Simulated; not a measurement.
System: InGaAs2.

Input file:

```
crystal:
  lattice:
    - [-5.928012, 5.927162, -0.08506]
    - [-5.940322, -0.09737, 5.941803]
    - [0.084162, 5.926265, 5.928595]
  atoms:
    - { symbol: Ga, position: [0.0005635941, 0.0003994502, 0.002118286] }
    - { symbol: Ga, position: [0.5013072707, 0.0007171641, 0.0002609013] }
    - { symbol: Ga, position: [0.0012469929, 0.0008248906, 0.5012431681] }
    - { symbol: Ga, position: [0.500303369, 0.0011048151, 0.5015298329] }
    - { symbol: As, position: [0.8706734337, 0.887406349, 0.3718460054] }
    - { symbol: As, position: [0.3710943396, 0.8877931313, 0.3708992108] }
    - { symbol: As, position: [0.8788298118, 0.3588569969, 0.3795736521] }
    - { symbol: As, position: [0.8711001984, 0.8873095171, 0.8712088776] }
    - { symbol: As, position: [0.3790103181, 0.3589190693, 0.3806884769] }
    - { symbol: As, position: [0.3707086888, 0.886870567, 0.8717231468] }
    - { symbol: As, position: [0.878856306, 0.3584492754, 0.8795086598] }
    - { symbol: As, position: [0.3785498629, 0.3587880565, 0.8805080267] }
    - { symbol: In, position: [0.9991464041, 0.5010496327, 0.0004222081] }
    - { symbol: In, position: [0.4995338701, 0.5006520763, 0.0015961092] }
    - { symbol: In, position: [0.9996049365, 0.501218383, 0.5003010023] }
    - { symbol: In, position: [0.4996156084, 0.5016897981, 0.5015546181] }
basis:
  ecutwfc: 420
kpoints:
  mp_grid: { grid: [5, 5, 5] }
hamiltonian:
  xc: pbe
scf:
  occupations: { method: gaussian, width: 0.02 }
  n_extra_bands: 8
output:
  forces: true
  stress: true
  eigenvalues: true
  populations: true
  dos:
    method: { smearing: { sigma: 0.1, scheme: gaussian } }
    projected: true
    de: 0.02
  write_density: true
  write_potential: true
  elf: true
  volumetric_format: npy
```

Run with:

```sh
dft run input.yaml --threads 4 --pin off --max-ram 9216MiB --backend cpu --events-out ev --progress --plain --runs-dir out
```

Space group P1; a generated structure, not necessarily the stable one.

The calculation used an electronic-structure code, DFT PBE, scalar-relativistic, plane waves, PAW.

What will maps of the valence pseudo-density and electron localisation function show?

Answer. In–As (2.61 Å): the density is about 0.42 e/Å³ at the midpoint; the ELF peaks at about 0.75 between the atoms.
Ga–As (2.54 Å): the density is about 0.43 e/Å³ at the midpoint; the ELF peaks at about 0.80 between the atoms: localised, covalent bonding.

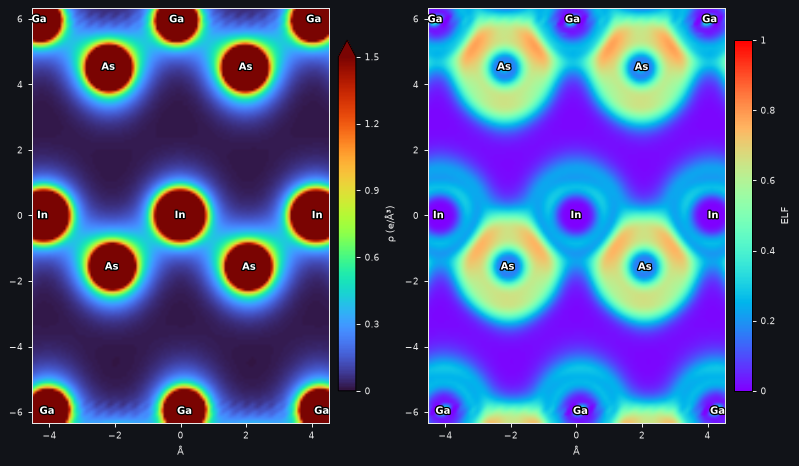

Computed valence pseudo-density and electron localisation function on the (011̄) plane of the calculation cell, in this order. 

In a PAW calculation such maps are meaningful between the atoms, not at the nuclei.

The PBE single point behind this (16 atoms in its input) took 2.8 min of wall time on 4 threads of Arm Neoverse V2, with a peak memory of 2.8 GiB. The host was shared, so the time is rough. The program was a development build.
